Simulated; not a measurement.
ZrHg3: phonon calculation (part 1 of 2)

- system: ZrHg3 (Pm-3m, 4 atoms in the cell)
- method: DFT PBEsol, scalar-relativistic, plane waves, PAW, no spin polarisation

It belongs to a series of runs on one base structure; here: phonons by finite displacements. Figures and captions count atoms from 1; the log counts them from 0 in places.

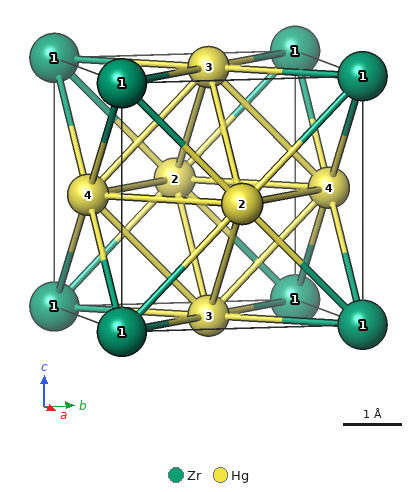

Figure 1. The structure as given in the input (ball-and-stick view of the cell of the calculation, seen slightly off an axis; atoms are numbered from 1 in the order of the input). An atom can appear more than once, as a periodic image. Near neighbours in the periodic cell (some may lie outside the picture): Zr has 12 Hg at 3.08 Å; Hg has 8 Hg at 3.08 Å and 4 Zr at 3.08 Å.

Input file:
```yaml
crystal:
  lattice:
    - [4.3611656935, 0.0, 0.0]
    - [0.0, 4.3611656935, 0.0]
    - [0.0, 0.0, 4.3611656935]
  atoms:
    - { symbol: Zr, position: [0.0, 0.0, 0.0] }
    - { symbol: Hg, position: [0.0, 0.5, 0.5] }
    - { symbol: Hg, position: [0.5, 0.5, 0.0] }
    - { symbol: Hg, position: [0.5, 0.0, 0.5] }
basis:
  ecutwfc: 420
  ecutrho_ratio: 4
kpoints:
  mp_grid: { grid: [8, 8, 8] }
hamiltonian:
  xc: pbesol
scf:
  occupations: { method: gaussian, width: 0.15 }
output: {}
phonons:
  method: fd
  supercell: [2, 2, 2]
  qpath:
    path:
      - [[0.0, 0.0, 0.0], [0.0, 0.5, 0.0], [0.5, 0.5, 0.0], [0.0, 0.0, 0.0], [0.5, 0.5, 0.5], [0.0, 0.5, 0.0]]
      - [[0.5, 0.5, 0.5], [0.5, 0.5, 0.0]]
    npoints: 6
  temperatures: { t_min: 0, t_max: 1000, t_step: 100 }
```

Hardware: 4 threads of Arm Neoverse V1, 24 GiB of memory available, shared host.

Command:
```bash
dft run input.yaml --threads 4 --pin off --max-ram 8192MiB --backend cpu --events-out ev --progress --plain --runs-dir out
```

The program's output:
```
Engine: dft, aarch64-unknown-linux-gnu
Pseudopotentials: kind: paw
Pseudopotential: Zr, paw, valence charge 12, recommended cutoff 420 eV (normal), Zr.paw
Pseudopotential: Hg, paw, valence charge 20, recommended cutoff 420 eV (normal), Hg.paw
Functional definition: PBEsol
  exchange = pbesol_x
  correlation = pbesol_c
Crystal: 32 atoms, lattice volume = 663.587 Å³
Basis set: ecut = 420 eV, 13037 PW (Γ), exchange–correlation on 120×120×120 points (8 copies of the dense FFT grid, shifted against one another)
Bands: 328, of which v1, the nominal top of the filled ones, is band 288 counted from 1 (287 counted from 0)
Symmetry: 384 space group operations
k-points: 10 of 64
Non-local potential: Zr, projectors of the file, l = 0: 3, l = 1: 2, l = 2: 2, l = 3: 2
Non-local potential: Hg, projectors of the file, l = 0: 3, l = 1: 2, l = 2: 2, l = 3: 1
PAW form: soft (Blöchl's): semilocal exchange-correlation on the pseudo side does not see the compensation charge
PAW frozen core: Zr, regenerated for the run's functional, and the local potential with it (the file was generated under x = pbe(κ = 0.804, μ = 0.2195149727645171), c = pbe(β = 0.06672455060314922))
PAW frozen core: Hg, regenerated for the run's functional, and the local potential with it (the file was generated under x = pbe(κ = 0.804, μ = 0.2195149727645171), c = pbe(β = 0.06672455060314922))
PAW one-centre angular grid: Zr, 590 points (default); XC on 64 Gauss nodes
PAW one-centre angular grid: Hg, 590 points (default); XC on 64 Gauss nodes
Initial density: handed on by an earlier stage of this run
Initial wavefunctions: those handed on with the density
Functional: x = pbesol(κ = 0.804, μ = 0.12345679012345678), c = pbesol(β = 0.046)
SCF iter   1: F=—  HF=-361067.952010 eV  |F-HF|=—  |Δ(HF+E_count)|=         —  Δρ=7.51e-8  dr2=3.17e-11  ethr=1.00e-12  ⟨swp⟩=3.0  Hψ=8544  notcnv=0
preconditioner: auto → Kerker (q_TF=auto, 2.665 Å⁻¹)  [metal: Δε(μ)=0.012 eV  Ē_g=11.078 eV  σ=0.150 eV  W_gap=0.05  n_scr=202 (ndim 8)  ℏωp=27.7 eV  f_vac=0.000  D(μ)=31.05/eV (n_scr^D=256)]
SCF iter   2: F=-361067.952010 eV  HF=-361067.952010 eV  |F-HF|=0.00e0  |Δ(HF+E_count)|=  3.49e-10  Δρ=3.75e-8  dr2=8.80e-12  ethr=1.00e-12  ⟨swp⟩=3.0  Hψ=7224  notcnv=0
SCF 1 converged in 2 iterations: F = -361067.952010 eV  dr2 = 8.80e-12
  greatest PAW one-centre occupation: 1.000 electrons in one spin orbital (limit 2), on the Hg atom at site 31 (counted from 0), in its partial waves of l = 0
Crystal: 4 atoms, lattice volume = 82.948 Å³
Basis set: ecut = 420 eV, 1647 PW (Γ), exchange–correlation on 60×60×60 points (8 copies of the dense FFT grid, shifted against one another)
Bands: 44, of which v1, the nominal top of the filled ones, is band 36 counted from 1 (35 counted from 0)
Symmetry: 48 space group operations
k-points: 35 of 512
Initial density: read from a saved state, or passed on in memory by an earlier SCF of this step, an earlier step, the calling program or the single point that the run made first
Initial wavefunctions: pseudopotential atomic-orbital guess
iter 1 solved again at ethr=1.18e-8 eV; its pass at ethr=3.10e-3 eV (dr2=8.52e-6 eV) is discarded
SCF iter   1: F=—  HF=-45133.494012 eV  |F-HF|=—  |Δ(HF+E_count)|=         —  Δρ=3.69e-7  dr2=4.57e-11  ethr=1.18e-8  ⟨swp⟩=3.3  Hψ=9153  notcnv=0
eigensolver tolerance schedule: the retry pair's looser diagonalisation over-reported the residual by 186396.23 of it (diagonalisation noise at 2.46 of the residual, at the tolerance the schedule requests for it); recorded, not acted on — ethr = c·dr2/N_el stays at c = 1.0e-1
preconditioner: auto → Kerker (q_TF=auto, 2.665 Å⁻¹)  [metal: Δε(μ)=0.012 eV  Ē_g=12.481 eV  σ=0.150 eV  W_gap=0.05  n_scr=26 (ndim 8)  ℏωp=27.7 eV  f_vac=0.000  D(μ)=3.88/eV (n_scr^D=32)]
SCF iter   2: F=-45133.494001 eV  HF=-45133.494001 eV  |F-HF|=7.28e-12  |Δ(HF+E_count)|=   1.04e-5  Δρ=1.50e-7  dr2=4.17e-12  ethr=1.00e-12  ⟨swp⟩=6.2  Hψ=5431  notcnv=0
SCF 2 converged in 2 iterations: F = -45133.494001 eV  dr2 = 4.17e-12
  greatest PAW one-centre occupation: 1.000 electrons in one spin orbital (limit 2), on the Hg atom at site 3 (counted from 0), in its partial waves of l = 0
phonons: the bands overlap, so this run is a metal and interpolates without the dipole-dipole term. If the crystal is really an insulator or semiconductor, its LO-TO splitting is missing
Symmetry: 6 space group operations
k-points: 13 of 64 (time reversal used)
iter 1 solved again at ethr=9.20e-9 eV; its pass at ethr=3.10e-3 eV (dr2=5.30e-5 eV) is discarded
SCF iter   1: F=—  HF=-361067.952752 eV  |F-HF|=—  |Δ(HF+E_count)|=         —  Δρ=4.64e-5  dr2=6.44e-5  ethr=9.20e-9  ⟨swp⟩=3.0  Hψ=15155  notcnv=0  defer=20
preconditioner: auto → Kerker (q_TF=auto, 2.665 Å⁻¹)  [metal: Δε(μ)=0.011 eV  Ē_g=11.078 eV  σ=0.150 eV  W_gap=0.04  n_scr=202 (ndim 8)  ℏωp=27.7 eV  f_vac=0.000  D(μ)=31.05/eV (n_scr^D=256)]
SCF iter   2: F=—  HF=-361067.952651 eV  |F-HF|=—  |Δ(HF+E_count)|=   1.01e-4  Δρ=2.87e-5  dr2=3.12e-5  ethr=9.20e-9  ⟨swp⟩=2.0  Hψ=4057  notcnv=0  defer=20
SCF iter   3: F=—  HF=-361067.951993 eV  |F-HF|=—  |Δ(HF+E_count)|=   6.58e-4  Δρ=6.48e-6  dr2=1.33e-6  ethr=5.42e-9  ⟨swp⟩=2.0  Hψ=6248  notcnv=0  defer=20
SCF iter   4: F=—  HF=-361067.951992 eV  |F-HF|=—  |Δ(HF+E_count)|=   2.28e-7  Δρ=1.99e-6  dr2=4.05e-8  ethr=2.31e-10  ⟨swp⟩=2.0  Hψ=6240  notcnv=0  defer=20
SCF iter   5: F=—  HF=-361067.951992 eV  |F-HF|=—  |Δ(HF+E_count)|=   9.95e-9  Δρ=4.98e-7  dr2=4.85e-9  ethr=7.03e-12  ⟨swp⟩=2.0  Hψ=6336  notcnv=0  defer=20
SCF iter   6: F=—  HF=-361067.951992 eV  |F-HF|=—  |Δ(HF+E_count)|=  8.15e-10  Δρ=1.72e-7  dr2=5.60e-10  ethr=1.00e-12  ⟨swp⟩=2.0  Hψ=5988  notcnv=0  defer=20
SCF iter   7: F=—  HF=-361067.951992 eV  |F-HF|=—  |Δ(HF+E_count)|=  2.33e-10  Δρ=6.02e-8  dr2=5.34e-11  ethr=1.00e-12  ⟨swp⟩=1.3  Hψ=3913  notcnv=0  defer=20
SCF iter   8: F=-361067.951992 eV  HF=-361067.951992 eV  |F-HF|=1.16e-10  |Δ(HF+E_count)|=  1.16e-10  Δρ=1.79e-8  dr2=6.07e-12  ethr=1.00e-12  ⟨swp⟩=5.0  Hψ=17188  notcnv=0
SCF 3 converged in 8 iterations: F = -361067.951992 eV  dr2 = 6.07e-12
Symmetry: 2 space group operations
k-points: 24 of 64 (time reversal used)
iter 1 solved again at ethr=2.29e-8 eV; its pass at ethr=3.10e-3 eV (dr2=1.32e-4 eV) is discarded
SCF iter   1: F=—  HF=-361067.952744 eV  |F-HF|=—  |Δ(HF+E_count)|=         —  Δρ=3.68e-5  dr2=1.11e-5  ethr=2.29e-8  ⟨swp⟩=2.4  Hψ=28755  notcnv=0  defer=29
SCF iter   2: F=—  HF=-361067.951999 eV  |F-HF|=—  |Δ(HF+E_count)|=   7.45e-4  Δρ=2.14e-5  dr2=4.43e-6  ethr=1.93e-9  ⟨swp⟩=2.0  Hψ=7765  notcnv=0  defer=29
SCF iter   3: F=—  HF=-361067.951998 eV  |F-HF|=—  |Δ(HF+E_count)|=   1.12e-6  Δρ=3.80e-6  dr2=1.27e-7  ethr=7.68e-10  ⟨swp⟩=2.0  Hψ=11418  notcnv=0  defer=29
SCF iter   4: F=—  HF=-361067.951998 eV  |F-HF|=—  |Δ(HF+E_count)|=   2.34e-8  Δρ=1.12e-6  dr2=2.91e-8  ethr=2.21e-11  ⟨swp⟩=2.0  Hψ=13458  notcnv=0  defer=29
SCF iter   5: F=—  HF=-361067.951998 eV  |F-HF|=—  |Δ(HF+E_count)|=   5.36e-9  Δρ=4.58e-7  dr2=3.48e-9  ethr=5.06e-12  ⟨swp⟩=2.1  Hψ=11024  notcnv=0  defer=29
SCF iter   6: F=—  HF=-361067.951998 eV  |F-HF|=—  |Δ(HF+E_count)|=  3.49e-10  Δρ=1.35e-7  dr2=2.21e-10  ethr=1.00e-12  ⟨swp⟩=2.0  Hψ=10936  notcnv=0  defer=29
SCF iter   7: F=—  HF=-361067.951998 eV  |F-HF|=—  |Δ(HF+E_count)|=  5.82e-11  Δρ=3.98e-8  dr2=2.00e-11  ethr=1.00e-12  ⟨swp⟩=1.0  Hψ=7194  notcnv=0  defer=29
SCF iter   8: F=-361067.951998 eV  HF=-361067.951998 eV  |F-HF|=5.82e-11  |Δ(HF+E_count)|=    0.00e0  Δρ=1.08e-8  dr2=1.65e-12  ethr=1.00e-12  ⟨swp⟩=4.2  Hψ=26847  notcnv=0
SCF 4 converged in 8 iterations: F = -361067.951998 eV  dr2 = 1.65e-12
  greatest PAW one-centre occupation: 1.000 electrons in one spin orbital (limit 2), on the Hg atom at site 11 (counted from 0), in its partial waves of l = 0
SCF converged after 2 iterations
Free energy (F): -361067.952010 eV
Harris-Foulkes:  -361067.952010 eV  (|F-HF|=0.00e0)
Internal energy: -361067.602728 eV  (E = F + TS)
E sigma→0 (E₀):  -361067.777369 eV
Entropy (-TS):   -0.349282 eV (-10.915 meV/atom)
Fermi energy:    17.052726 eV
--- Per-component energies (eV) ---
  E_band       = -8899.015044
  E_kinetic    = 17166.644700
  E_local      = -62240.681640  (includes V_loc(G=0)·N_el)
  E_nonlocal   = 2440.891297
  E_hartree    = 26416.480743
  E_xc         = -6565.212636
  E_vxc        = -7839.961016  (∫ρ·V_xc dr)
  E_paw        = -258388.905266  (= ΣΔE_a)
  E_vpaw       = -11258.890774  (= ΣTr[D̂ρ^β])
  E_aug_tail   = 0.021438  (compensation charges beyond the density's cutoff)
  E_ewald      = -79906.054757
  E_core_change = 9.213394  (= ΣΔE_core)
  E_smearing   = -0.349282  (= −TS)
  E_closure    = 0.000000  (closes the sum)
  Σ components = -361067.952010   (vs F -361067.952010, Δ=0.00e0)
--- Forces (eV/Å), atoms counted from 1 ---
  atom   1  Zr     0.00000000    -0.00000000    -0.00000000
  atom   2  Hg     0.00000000     0.00000000    -0.00000000
  atom   3  Hg     0.00000000     0.00000000    -0.00000000
  atom   4  Hg     0.00000000    -0.00000000    -0.00000000
  atom   5  Zr     0.00000000    -0.00000000     0.00000000
  atom   6  Hg     0.00000000     0.00000000     0.00000000
  atom   7  Hg     0.00000000     0.00000000    -0.00000000
  atom   8  Hg     0.00000000    -0.00000000     0.00000000
  atom   9  Zr     0.00000000    -0.00000000     0.00000000
  atom  10  Hg    -0.00000000     0.00000000    -0.00000000
  atom  11  Hg     0.00000000    -0.00000000    -0.00000000
  atom  12  Hg     0.00000000     0.00000000     0.00000000
  atom  13  Zr     0.00000000    -0.00000000     0.00000000
  atom  14  Hg    -0.00000000     0.00000000     0.00000000
  atom  15  Hg     0.00000000     0.00000000    -0.00000000
  atom  16  Hg     0.00000000     0.00000000     0.00000000
  atom  17  Zr     0.00000000    -0.00000000    -0.00000000
  atom  18  Hg     0.00000000     0.00000000     0.00000000
  atom  19  Hg    -0.00000000     0.00000000     0.00000000
  atom  20  Hg    -0.00000000    -0.00000000    -0.00000000
  atom  21  Zr     0.00000000    -0.00000000    -0.00000000
  atom  22  Hg     0.00000000     0.00000000     0.00000000
  atom  23  Hg     0.00000000    -0.00000000    -0.00000000
  atom  24  Hg    -0.00000000    -0.00000000     0.00000000
  atom  25  Zr     0.00000000    -0.00000000     0.00000000
  atom  26  Hg     0.00000000     0.00000000     0.00000000
  atom  27  Hg    -0.00000000    -0.00000000    -0.00000000
  atom  28  Hg     0.00000000     0.00000000     0.00000000
  atom  29  Zr     0.00000000    -0.00000000     0.00000000
  atom  30  Hg     0.00000000     0.00000000     0.00000000
  atom  31  Hg     0.00000000     0.00000000     0.00000000
  atom  32  Hg     0.00000000     0.00000000     0.00000000
  max |Σ_I F_I| component: 2.33e-27 eV/Å
--- Band table (eV; the first three rows and the last of 10) ---
```

Time and hardware: the PBEsol phonon run behind this took 5.5 min (wall time) on 4 threads of Arm Neoverse V1. The machine was shared, and the program was a development build.
